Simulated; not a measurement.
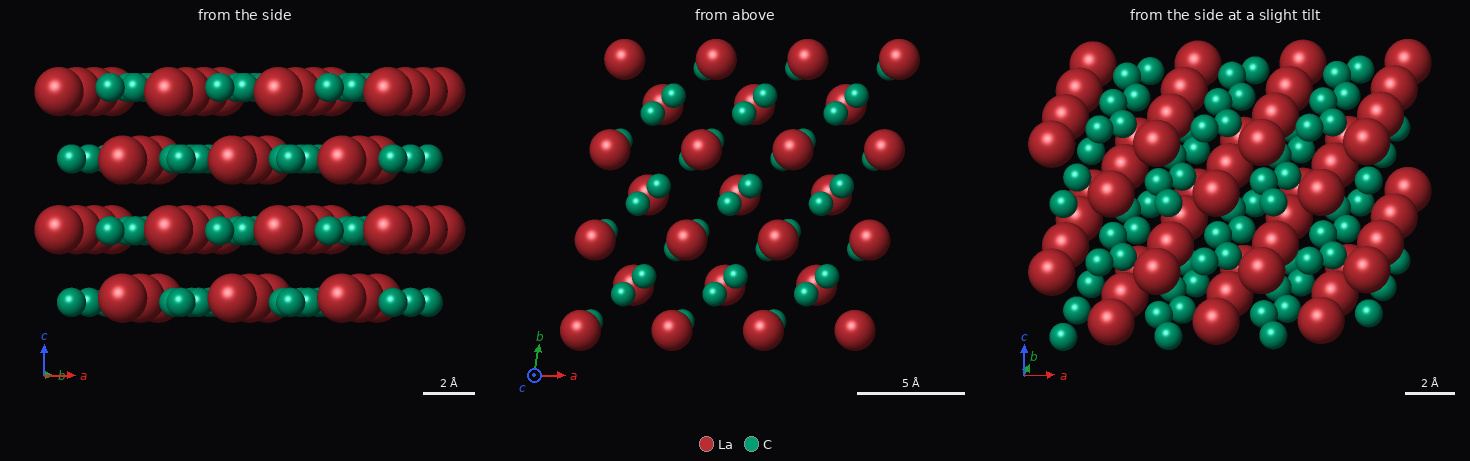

A spheres-only picture of a periodic slab, seen from the side, from above and from the side at a slight tilt. The surface normal points up in side views; the vacuum is left out. 3×3 cells are drawn in the plane, with atoms at the edges repeated.

The cell holds 4 La, 8 C. The slab was cut from bulk LaC2 (I4/mmm).

Q: With which atoms do the two faces end?

A: The top face ends in C and La, the bottom face in C and La. The two faces are alike.

Q: What is the slab's thickness, atom centre to atom centre?

A: About 8 Å from the lowest to the highest atom.

Q: Write the layer sequence, upper face first.

A: Four planes: LaC2 / LaC2 / LaC2 / LaC2.

Q: Which (hkl) is this?

A: (1 1 0).

Electronic-structure method: DFT PBE, scalar-relativistic, plane waves, PAW. Parameters: a kinetic-energy cutoff of 420 eV, Brillouin-zone sampling on an 8×8×1 mesh, Gaussian smearing of 0.1 eV, no spin polarisation.

Q: What is the work function on either side?

A: 2.38 eV on both faces.

The model was built from a structure type filled with these elements by a generator (whether the compound takes this form wasn't checked); a slab was cut from it. The atoms were relaxed in a fixed cell with the program, DFT PBE, scalar-relativistic, plane waves, PAW.

The PBE relaxation behind this (12 atoms in its input) needed 2 min (wall time) on 2 threads of Arm Neoverse V2, with a peak memory of 0.79 GiB. Launch command: `dft run input.yaml --threads 2 --pin off --max-ram 5632MiB --backend cpu --events-out ev --progress --plain --runs-dir out`. The host was shared, and the program was a development build.
